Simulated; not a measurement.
```
Rh
1.0
     5.37401    0.00000    0.00000
     2.68701    4.65403    0.00000
     0.00000    0.00000   17.38786
Rh
12
Direct
  0.16667 0.16667 0.05751
  0.66667 0.16667 0.05751
  0.16667 0.66667 0.05751
  0.66667 0.66667 0.05751
  0.83333 0.33333 0.18162
  0.33333 0.33333 0.18162
  0.83333 0.83333 0.18162
  0.33333 0.83333 0.18162
  0.00000 0.00000 0.30570
  0.50000 0.00000 0.30570
  0.00000 0.50000 0.30570
  0.50000 0.50000 0.30570
```

Computed without spin polarisation.

Theory: DFT PBE, scalar-relativistic, plane waves, PAW.

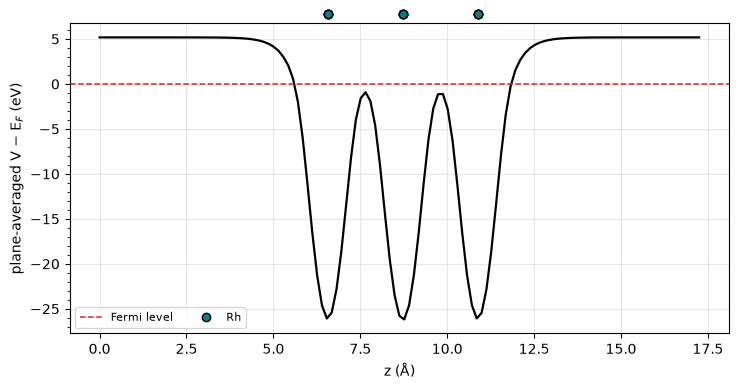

Rh (slab). Plane average of the electrostatic potential (local pseudopotential plus Hartree) felt by an electron across the slab. Circles mark the heights of the atoms.

Core electrons are frozen (PAW), and the valence fields are smoothed inside the atomic spheres.

Read off the work function of this surface.

Answer. The potential is flat in the vacuum, 5.18 eV above the Fermi level; this is the work function, the same on both faces.

How thick is the slab, and how wide the vacuum?

Answer. The outermost nuclei are 4.3 Å apart, in 3 atomic planes; the rest of the cell's height, 13.1 Å, is vacuum.

Time and hardware: the PBE relaxation behind this (12 atoms in its input) took 7.6 s (wall time) on 4 threads of Intel Xeon 6975P-C (Granite Rapids), with a peak memory of 1.1 GiB. Command: `dft run input.yaml --threads 4 --pin off --max-ram 10240MiB --backend cpu --events-out ev --progress --plain --runs-dir out`. The host was shared with other jobs. The program was a development build.
